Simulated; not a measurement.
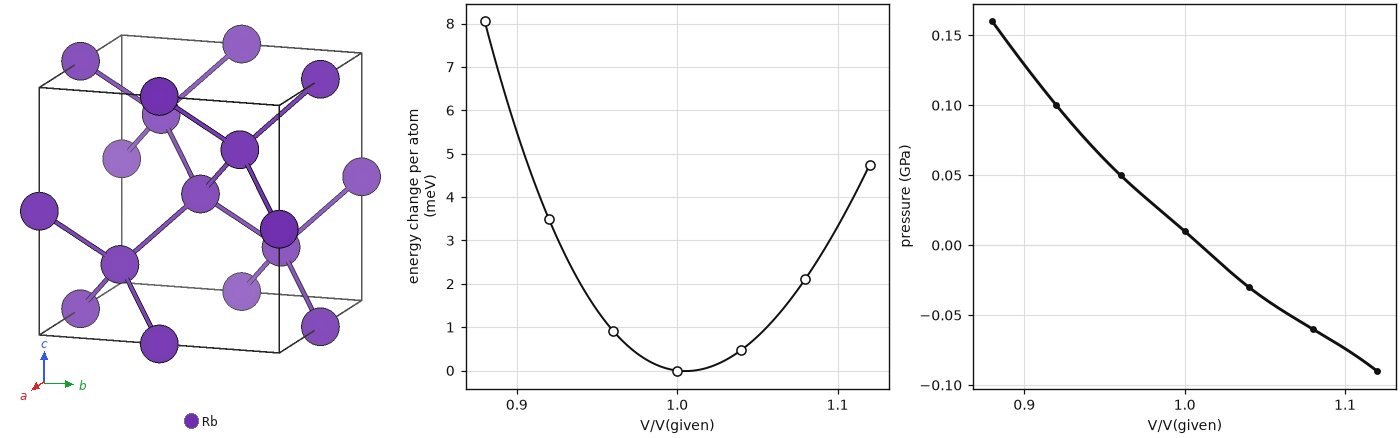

Method: plane-wave DFT, scalar-relativistic PAW made under PBE with cores redone for the functional, no dispersion; the given relaxed cell is scaled uniformly, energy at zero smearing counts from the unscaled cell, pressure at the given Fermi-Dirac smearing is positive in compression. Level: PBE, no spin polarisation.

- wave cutoff: 420 eV
- smearing width: 0.1 eV
- k mesh: 6×6×6

The given structure:
```
CELL_PARAMETERS angstrom
0.00000 5.19796 5.19796
5.19796 0.00000 5.19796
5.19796 5.19796 0.00000
ATOMIC_POSITIONS crystal
Rb 0.12500 0.12500 0.12500
Rb 0.87500 0.87500 0.87500
```

Caption: Energy change per atom and pressure against V/V(given) for Rb, space group Fd-3m (No. 227). The conventional cell is drawn beside the plot.

V(given) is 140.44 Å³/atom; the printed pressures vanish at a volume slightly off the minimum of the energy fit, as a finite basis (Pulay stress) and smearing make them.

A third-order Birch–Murnaghan fit gives V0 = 141.18 Å³/atom, B0 = 0.972 GPa and B′ = 3.4. The energy change per atom is 8.05 meV at V/V(given) 0.88 and 4.74 meV at 1.12; the lowest computed point is at V/V(given) 1.00 (0.00 meV). The pressure falls from 0.16 GPa at V/V(given) 0.88 to −0.09 GPa at 1.12, and changes sign near 1.01.

One of the inputs:
```
crystal:
  lattice:
    - [0.0, 5.1277096001, 5.1277096001]
    - [5.1277096001, 0.0, 5.1277096001]
    - [5.1277096001, 5.1277096001, 0.0]
  atoms:
    - { symbol: Rb, position: [0.125, 0.125, 0.125] }
    - { symbol: Rb, position: [0.875, 0.875, 0.875] }
hamiltonian:
  xc: pbe
  pseudopotentials:
    kind: paw
    paw:
      Rb: "pseudopotentials/Rb.paw"
basis:
  ecutwfc: 420
  fft_grid_basis: typed
kpoints:
  mp_grid: { grid: [6, 6, 6], shift: [0, 0, 0] }
magnetization:
  spin_polarized: false
scf:
  occupations: { method: fermi_dirac, width: 0.1 }
  lower_state_search: "off"
output:
  stress: true
  write_density: true
  write_potential: true
  elf: true
  volumetric_format: npy
```

Command:
```bash
dft run input.yaml --threads 1 --pin off --max-ram 3584MiB --backend cpu --events-out ev --progress --plain --runs-dir out
```

Run times: 7 timed runs behind this (PBE equation of state; inputs of 2 atoms) took 3.2 to 8.4 s of wall time each (median 6.3 s), on one thread of Intel Xeon Platinum 8259CL (Skylake/Cascade Lake). The hosts were shared with other jobs. The program was a development build.
